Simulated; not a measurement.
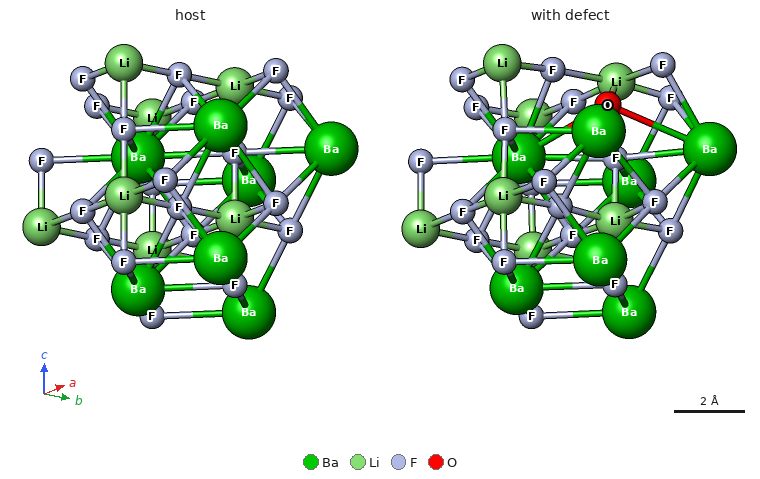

Left: perfect BaLiF$_{3}$. Right: the same region with a pair of point defects, after relaxing the atoms in a supercell of 40 sites. A ball-and-stick model of the atoms within 5.0 Å of one point, seen from a free direction.

Method: DFT, PBEsol, PAW, plane waves. Settings: plane-wave cutoff 420 eV; k-point mesh 1 × 1 × 1; mesh shifted by (0.25, 0.25, 0.25); collinear spin. Fermi-Dirac smearing of 0.01 eV. A uniform background neutralises the charged cell. The axes drawn are those of the host's conventional cell.

What kind of defect was made?

A fluorine atom is replaced by oxygen and an extra fluorine atom is put between the host's atoms (an interstitial), the two sites 3.4 Å apart.

The charge state of the cell is +1.

What does the relaxation do around it?

In the host the F atom has 2 Li at 1.98 Å; the O atom ends with 3 F at 1.94 to 1.95 Å, 1 Li at 1.95 Å. The F atom starts with 4 F at 1.98 Å, 2 Ba at 1.98 Å around its place and ends with 2 Li at 1.97 to 2.00 Å. Of the host's atoms, a fluorine atom moves furthest from its site, by 2.59 Å. The O atom itself moves 1.64 Å from where it was put. The F atom itself moves 1.99 Å from where it was put. The cell's net moment is 3.00 μB.

Limits of the set-up: the periodic images lie only 7.9 Å apart, so the values are limited by the cell's size; the cell is charged, on a uniform background, and energies carry no finite-size correction.

Timing: a run of the PBEsol relaxation behind this (41 atoms in its input) took 2.1 min on 8 threads of Intel Xeon 6975P-C. Launch command: `dft run in.yaml --threads 8 --pin off --max-ram 13300MiB --runs-dir r --events-out ev --progress --plain`. The machine was shared, and the program was a development build.
